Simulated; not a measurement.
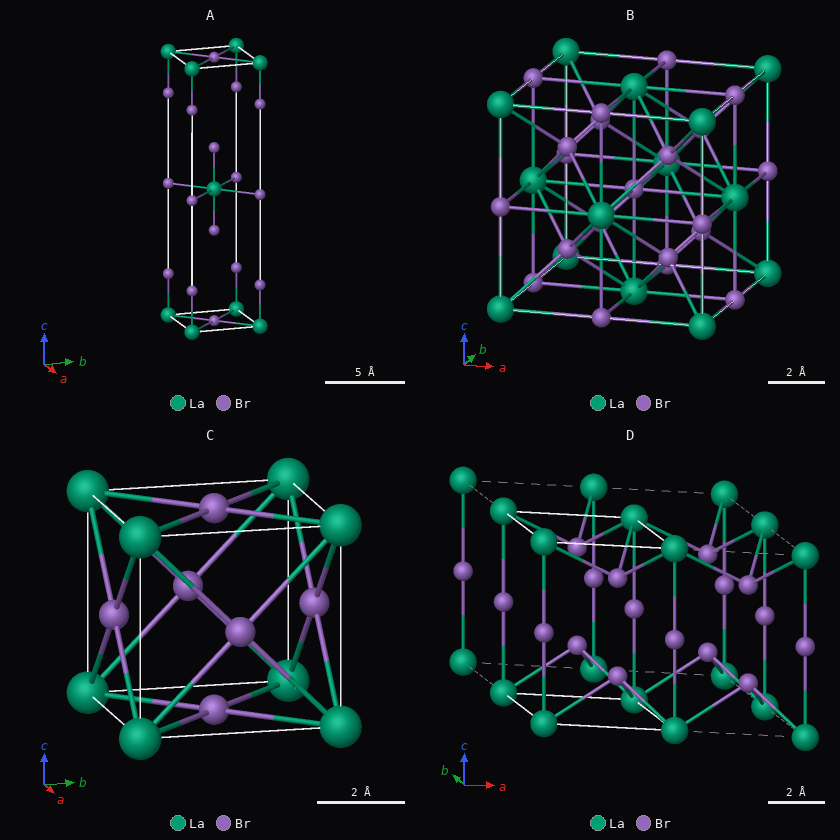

Four structures of LaBr₃, each relaxed to rest (conventional cells in solid outline, small ones repeated, each panel with its own scale). Method: DFT PBE, scalar-relativistic, plane waves, PAW, without spin polarisation.

Question: What are the structures shown?

Answer: A: 8 atoms a cell on a body-centred tetragonal lattice, I4/mmm; B: D0₃ (BiF₃ or Fe₃Al type), Fm-3m; C: Cu₃Au (L1₂) type, Pm-3m; D: 4 atoms a cell on a primitive hexagonal lattice, P-6m2.

Question: Which of these is lowest in energy, and how far above it do the others lie?

Answer: A, then B (+31 meV/atom), C (+168 meV/atom) and D (+194 meV/atom), energies at zero smearing.

Question: Collect the results in a table.

Answer:
| panel | structure | E − E(lowest) (meV/atom) | volume (Å³/atom) | gap (eV) |
| --- | --- | --- | --- | --- |
| A | I4/mmm | 0 | 45.5 | 1.34 |
| B | Fm-3m | 31 | 27.3 | 1.79 |
| C | Pm-3m | 168 | 27.6 | 0.83 |
| D | P-6m2 | 194 | 33.4 | 1.22 |

Some of these may be structure types tried for this composition rather than known phases, and the most stable form need not be among them. Gaps are taken on the k-mesh, the band path or extra points of each run.

Cost: 4 timed runs behind this (PBE cell relaxation; inputs of 4 atoms) took 3.3 to 70 s of wall time each, on one thread of Arm Neoverse V2 or Intel Xeon 6975P-C (Granite Rapids). Launch command: `dft run input.yaml --threads 1 --pin off --max-ram 2560MiB --backend cpu --events-out ev --progress --plain --runs-dir out`. The hosts were shared, so the times are rough. The program was a development build.
